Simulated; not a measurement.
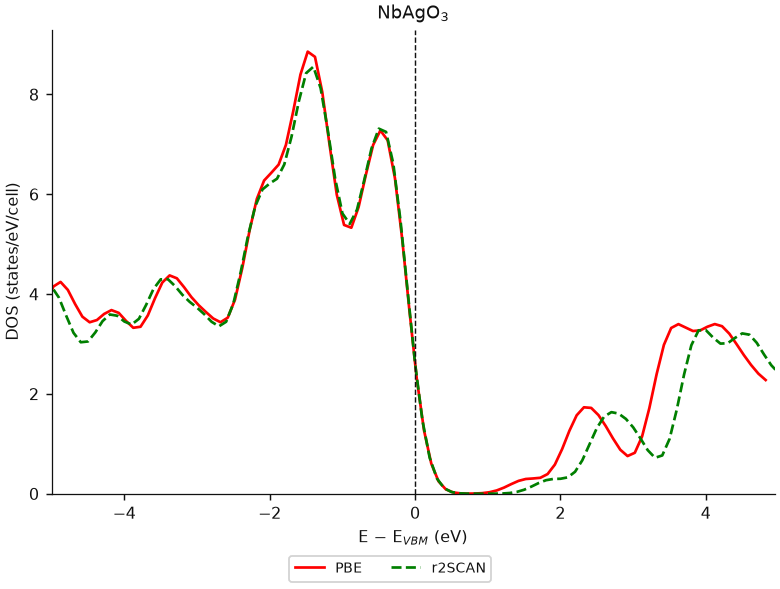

Total densities of states of NbAgO3 (cubic perovskite type before straining), space group Cmmm (No. 65), 5 atoms in the primitive cell, relaxed with r2SCAN, then under +0.5 % shear xy strain (a = 3.96 Å, b = 3.96 Å, c = 3.96 Å, α = 90.00°, β = 90.00°, γ = 89.71°), by two methods on the same cell. The DOS curves are built from the levels of the k mesh with Gaussians 0.55 eV wide, which also blur the band edges; ripples of that width can come from the mesh. Each is counted from its own valence-band top.

What changes from one method to the other?

PBE gives a gap of 1.45 eV and r2SCAN gives a gap of 1.80 eV.

Settings. PBE: built-in PAW set, no spin polarisation, no spin-orbit coupling, 6×6×6 k mesh, 420 eV cutoff, Fermi-Dirac smearing of 0.02 eV. r2SCAN: built-in PAW set, no spin polarisation, no spin-orbit coupling, 6×6×6 k mesh, 500 eV cutoff, fixed occupations.

Gaps are the smallest over all k points computed. The cell is at 5 GPa in PBE and −0 GPa in r2SCAN. LDA, GGA and most meta-GGA functionals understate gaps. The cell was built by a generator and needn't be a form met in nature. r2SCAN: the PAW data sets were made with another functional.

Wall-clock times with 5 atoms in the input: PBE single point, 1.2 s; r2SCAN single point, 2.4 s. They ran on 2 threads (processor not recorded). Launch command: `dft run input.yaml --threads 2 --pin off --max-ram 2211MiB --backend cpu --events-out ev --progress --plain --runs-dir out`. The times give a sense of scale, and aren't a controlled comparison. The program was a development build.
